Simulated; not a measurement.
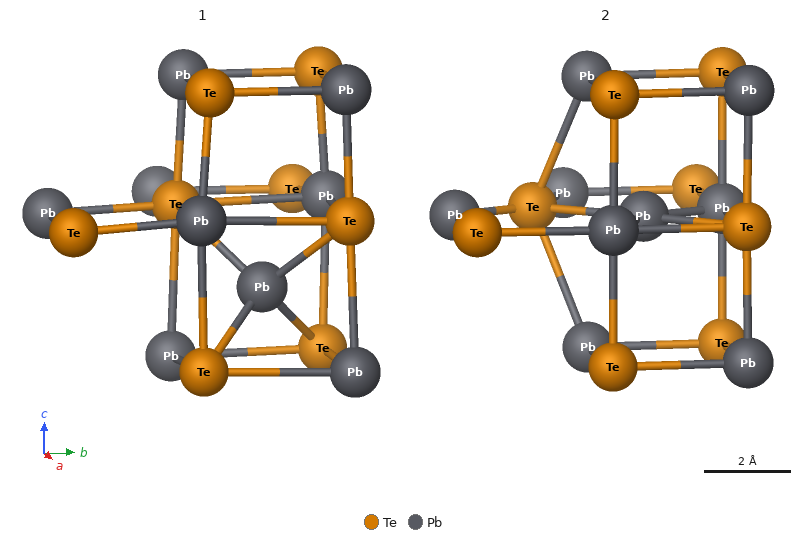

Two geometries of a defect cell of composition Te32Pb33 (cell charge +2), drawn at one scale. One is the start of a relaxation, the other its converged end. Style: ball-and-stick. Shown: the atoms within 5.0 Å of the atom that moves most (axes of the cell of the calculation (origin shifted)), slightly off an axis.

Method: DFT, PBEsol, PAW, plane waves. Settings: plane-wave cutoff 420 eV; k-point mesh 1 × 1 × 1; mesh shifted by (0.25, 0.25, 0.25); no spin polarisation; atoms relaxed in a fixed cell; force threshold 0.03 eV/Å; at most 80 steps.

Which one is relaxed?

Structure 1 is the relaxed one. The energy falls by 9.320 eV per cell of the calculation in 14 geometry steps. The largest force component goes from 8.7 to 0.025 eV/Å. The atom that moves furthest is a Pb atom (1.74 Å along [1 1 −3]). Largest moves by element: Pb 1.74 Å, Te 1.32 Å. The cell doesn't change. Among the contacts that change: Pb–Te 4.039 → 3.020 Å, Pb–Te 3.982 → 3.020 Å, Pb–Te 4.466 → 3.604 Å, Pb–Pb 2.354 → 3.205 Å. New near contacts form, among them: Pb–Te (3.98 → 3.02 Å), Pb–Te (4.04 → 3.02 Å). Near contacts open, among them: Pb–Pb (2.35 → 3.20 Å), Pb–Pb (2.41 → 3.21 Å). Among the angles between lasting bonds that change: Te–Pb–Te 178.5° → 109.0°, Pb–Te–Pb 145.7° → 94.8°, Pb–Te–Pb 106.3° → 121.7°.

Limits of the set-up: the cell is charged, on a uniform background, and energies carry no finite-size correction.

Time and hardware: the run behind this (65 atoms in its input, 3 SCF iterations) needed 15 s of wall time on one NVIDIA GB200 GPU, with 8 threads of Arm Neoverse V2. Launch command: `dft run in.yaml --threads 8 --pin off --max-ram 118750MiB --runs-dir r --events-out ev --progress --plain --backend cuda --devices 0, --max-vram 170GiB`. The host was shared with other jobs. The program was a development build.
